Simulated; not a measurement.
A series of calculations on Te₃₃Pb₃₁

## 1. Relaxation

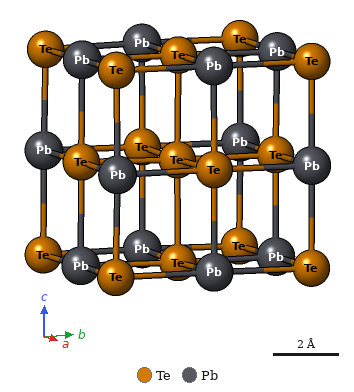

Starting structure of a defect cell of composition Te$_{33}$Pb$_{31}$ (cell charge +2). Style: ball-and-stick. Shown: the atoms within 5.8 Å of the atom that moves most (axes of the cell of the calculation (origin shifted)), slightly off an axis.

The calculation used DFT, PBEsol, PAW, plane waves.

Settings: plane-wave cutoff 420 eV; k-point mesh 1 × 1 × 1; mesh shifted by (0.25, 0.25, 0.25); no spin polarisation; atoms relaxed in a fixed cell; force threshold 0.03 eV/Å; at most 80 steps.

```xyz
64
Lattice="12.8800 0.0000 0.0000 0.0000 12.8800 0.0000 0.0000 0.0000 12.8800" Properties=species:S:1:pos:R:3 pbc="T T T"
Te    3.2360   12.8782   12.8497
Te    3.2320   12.8735    6.4410
Te    3.2427    6.4593    0.0203
Te    3.2330    6.4369    6.4518
Te    9.6593   12.8659    0.0062
Te    9.6683   12.8722    6.4213
Te    9.6574    6.4516    0.0090
Te    9.7058    6.4245    6.4551
Te   12.8494    3.1828    0.0014
Te   12.8372    3.2027    6.4318
Te    0.0229    9.6699   12.8770
Te    0.0230    9.6782    6.4076
Te    6.4326    3.2310   12.8619
Te    6.4564    3.2422    6.4628
Te    6.4655    9.6838   12.8653
Te    6.4330    9.6503    6.4318
Te    0.0232   12.8718    3.2164
Te   12.8465   12.8475    9.6292
Te   12.8588    6.4665    3.2178
Te   12.8752    6.4462    9.6395
Te    6.4342    0.0179    3.1842
Te    6.4240   12.8514    9.6569
Te    6.4338    6.4335    3.2025
Te    6.4411    6.4493    9.6586
Te    6.4030    6.4236    6.3984
Te    3.1982    3.1942    3.2178
Te    3.2387    3.2536    9.6136
Te    3.2055    9.6435    3.2312
Te    3.2390    9.6514    9.6852
Te    9.6435    3.2020    3.2253
Te    9.6168    3.2353    9.6642
Te    9.6402    9.6490    3.2502
Te    9.6307    9.6635    9.6806
Pb   12.8693   12.8566    0.0143
Pb   12.8764    0.0164    6.4386
Pb    0.0120    6.4449   12.8499
Pb   12.8582    6.4474    6.4276
Pb    6.4191    0.0063   12.8616
Pb    6.4258   12.8484    6.4397
Pb    6.4361    6.4153    0.0224
Pb    3.2264    3.2440    0.0134
Pb    3.2351    3.1994    6.4678
Pb    3.2445    9.6634   12.8743
Pb    3.2391    9.6703    6.4662
Pb    9.6764    3.2397    0.0277
Pb    9.6812    3.2486    6.4196
Pb    9.6793    9.6548   12.8209
Pb    9.6492    9.6583    6.4448
Pb    3.1859   12.8722    3.2549
Pb    3.1967   12.8466    9.6660
Pb    3.1902    6.4564    3.2668
Pb    3.2269    6.4295    9.6811
Pb    9.6545    0.0003    3.2023
Pb    9.6229    0.0084    9.6685
Pb    9.6842    6.4276    3.2575
Pb    9.6309    6.4354    9.6703
Pb   12.8782    3.2153    3.2251
Pb    0.0000    3.2283    9.6549
Pb   12.8790    9.6642    3.1999
Pb   12.8462    9.6491    9.7072
Pb    6.4021    3.2447    3.2286
Pb    6.4688    3.2670    9.6453
Pb    6.4410    9.6572    3.2573
Pb    6.4340    9.7036    9.6360
```

Question: Where does the relaxation end?

Answer: Te25 moves most: 0.27 Å along [−1 −1 −1]. By element the largest moves are Te 0.27 Å, Pb 0.25 Å. The cell stays as it was. Near-neighbour distances that change, for instance: Te23–Te25 3.196 → 2.919 Å, Te14–Te25 3.183 → 2.916 Å, Te4–Te25 3.170 → 2.914 Å, Te23–Pb61 3.189 → 3.347 Å. Bond angles that change, for instance: Te23–Te25–Te24 178.6° → 168.4°, Te4–Te25–Te8 178.0° → 168.6°, Te25–Te23–Pb63 89.2° → 97.3°. Over 6 geometry steps the energy falls by 0.452 eV per cell of the calculation. The largest force component goes from 0.47 to 0.021 eV/Å.

Step by step:

```tsv
step	E − E(0), meV/atom	largest force component, eV/Å
0	0.00	0.4710
1	-5.09	0.1312
2	-5.77	0.1500
3	-6.07	0.0809
4	-6.41	0.1555
5	-7.06	0.0212
6	-7.06	0.0211
```

The end point in the same view:

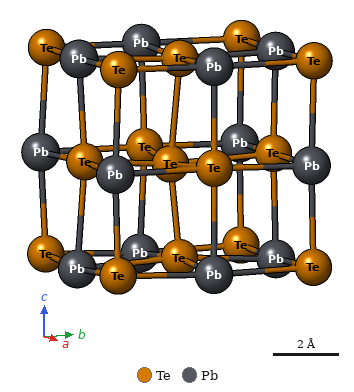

Limits of the set-up: the cell is charged, on a uniform background, and energies carry no finite-size correction.

## 2. Relaxation

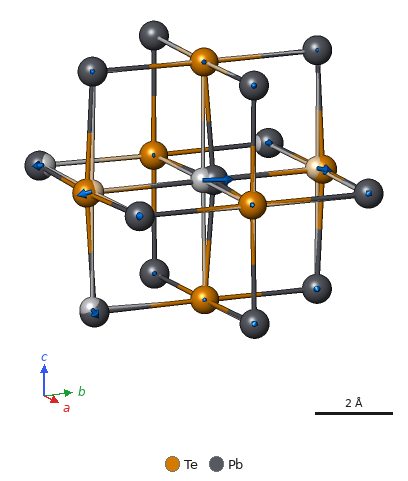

A relaxation of a defect cell of composition Te33Pb31. The starting structure is drawn faded, the final one solid; blue arrows show the displacements, magnified 3 times.

A ball-and-stick model of the atoms within 5.0 Å of the atom that moves most (axes of the cell of the calculation (origin shifted)), seen slightly off an axis.

These are results of DFT, PBEsol, PAW, plane waves, not measurements. (plane-wave cutoff 420 eV; k-point mesh 1 × 1 × 1; mesh shifted by (0.25, 0.25, 0.25); no spin polarisation; atoms relaxed in a fixed cell; force threshold 0.03 eV/Å; at most 80 steps)

What happened in the run?

Answer. A Pb atom moves most: 0.29 Å roughly along +b. By element the largest moves are Pb 0.29 Å, Te 0.28 Å. The cell doesn't change. Near-neighbour distances that change, for instance: Pb–Te 3.198 → 3.615 Å, Pb–Te 3.274 → 3.138 Å, Pb–Te 3.206 → 3.306 Å, Pb–Te 3.241 → 3.167 Å. Bond angles that change, for instance: Te–Pb–Te 179.1° → 169.7°, Te–Pb–Te 179.1° → 171.1°, Te–Pb–Te 89.0° → 95.2°. After 10 geometry steps the energy has fallen by 0.269 eV per cell of the calculation. The largest force component goes from 0.2 to 0.029 eV/Å.

## 3. Defect

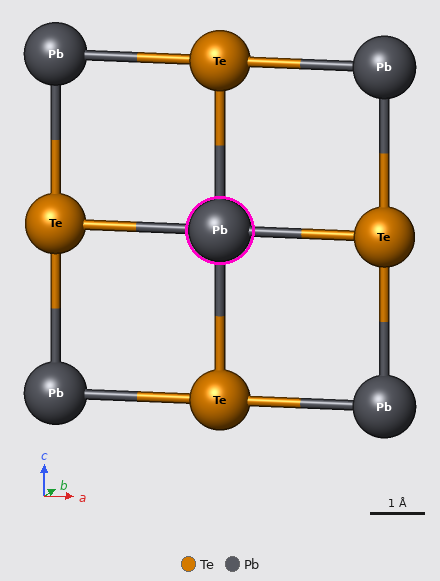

Perfect TePb. A ball-and-stick model of the atoms within 4.6 Å of one point, in a slice 4.2 Å thick across the line of sight, seen slightly off an axis.

Computed with an electronic-structure code, DFT, PBEsol, PAW, plane waves. (plane-wave cutoff 420 eV; k-point mesh 1 × 1 × 1; mesh shifted by (0.25, 0.25, 0.25); no spin polarisation) Fermi-Dirac smearing of 0.01 eV. A uniform background neutralises the charged cell. The axes drawn are those of the host's conventional cell.

A lead atom is replaced by tellurium at the ringed place, in charge state +2. The supercell has 64 sites, and the atoms are relaxed at the host's cell.

> How do the neighbours respond?

In the host the Pb atom has 6 Te at 3.22 Å; the Te atom ends with 6 Te at 2.91 to 3.33 Å. Of the host's atoms, a lead atom moves furthest from its site, by 0.24 Å. The Te atom itself moves about 0.33 Å from where it was put, the exact value depending on how a shift of the host is counted.

The relaxed defect, seen from the same direction:

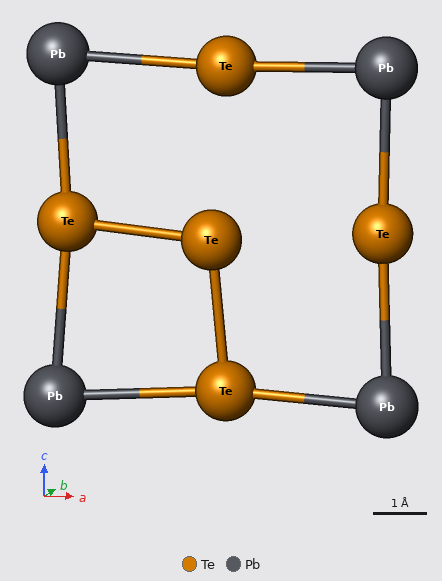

Limits of the set-up: the cell is charged, on a uniform background, and energies carry no finite-size correction.

## 4. Defect

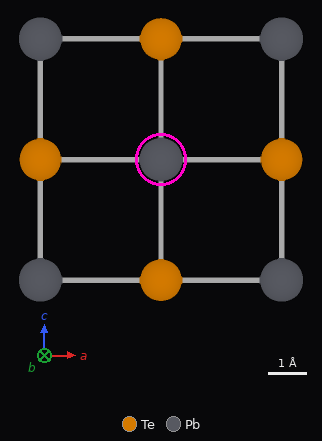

Perfect TePb. Style: ball-and-stick. Shown: the atoms within 5.4 Å of one point, in a slice 5.0 Å thick across the line of sight, along the b axis.

Level of theory: DFT, PBEsol, PAW, plane waves. (plane-wave cutoff 420 eV; k-point mesh 1 × 1 × 1; mesh shifted by (0.25, 0.25, 0.25); no spin polarisation) Fermi-Dirac smearing of 0.01 eV. A uniform background neutralises the charged cell. The axes drawn are those of the host's conventional cell.

A lead atom is replaced by tellurium at the ringed place, in charge state −2. The supercell has 64 sites, and the atoms are relaxed at the host's cell.

Q: How do the neighbours respond?

A: In the host the Pb atom has 6 Te at 3.22 Å; the Te atom ends with 6 Te at 3.21 to 3.26 Å. Of the host's atoms, a lead atom moves furthest from its site, by 0.14 Å. The Te atom itself moves about 0.11 Å from where it was put, the exact value depending on how a shift of the host is counted.

The relaxed defect, seen from the same direction:

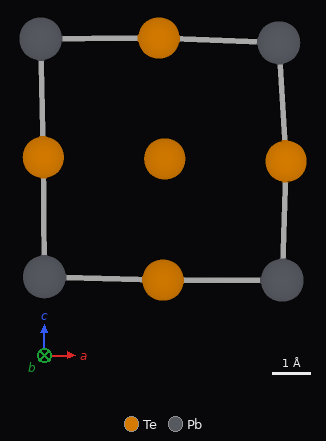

Limits of the set-up: the cell is charged, on a uniform background, and energies carry no finite-size correction.

Time and hardware: 3 timed runs behind this (inputs of 64 atoms) took 6.1 to 14 s of wall time each, on one NVIDIA GB200 GPU, with 8 threads of Arm Neoverse V2. Launch command: `dft run in.yaml --threads 8 --pin off --max-ram 118750MiB --runs-dir r --events-out ev --progress --plain --backend cuda --devices 0, --max-vram 170GiB`. The machines were shared, and the program was a development build.
